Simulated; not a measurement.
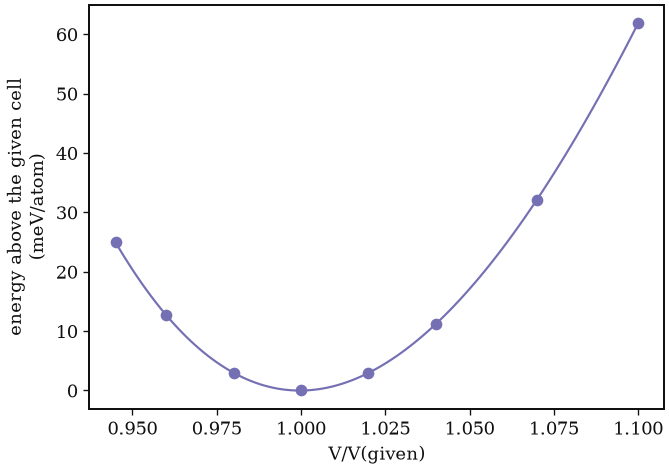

The figure shows the energy above the given cell against V/V(given) for AsPt, space group F-43m (No. 216) (cell built by us, not taken from a database).

The given structure:
```
CELL_PARAMETERS angstrom
0.00000 2.81295 2.81295
2.81295 0.00000 2.81295
2.81295 2.81295 0.00000
ATOMIC_POSITIONS crystal
Pt 0.00000 0.00000 0.00000
As 0.25000 0.25000 0.25000
```

How it was computed, with an electronic-structure code: plane-wave density functional theory, PAW datasets, Gaussian smearing 0.05 eV: equation of state, the given cell scaled in volume with shape and atoms relaxed at each volume (as far as symmetry leaves them free); third-order Birch-Murnaghan fit. Level: PBE, no spin polarisation.

```tsv
setting	value
PAW set	soft_2
wave cutoff	420 eV
k mesh	12×12×12
symmetry use	detected
```

V(given) is 22.26 Å³/atom.

From this curve and the settings, what does the calculation give for the pressure at the same points?

The pressure falls from 7.0 GPa at V/V(given) 0.945 to −8.1 GPa at 1.100, and changes sign near 1.000.

```csv
V/V(given),pressure (GPa)
0.945,7.0
0.960,4.8
0.980,2.2
1.000,0.0
1.020,-2.1
1.040,-3.8
1.070,-6.1
1.100,-8.1
```

Time and hardware: 8 of the runs behind this (PBE single point; inputs of 2 atoms) took 2.8 to 26 s of wall time each (median 2.9 s), on 2 threads of Arm Neoverse V2. Launch command: `dft run input.yaml --threads 2 --pin off --max-ram 2662MiB --backend cpu --events-out ev --progress --plain --runs-dir out`. The hosts were shared, so the times are rough. The program was a development build.
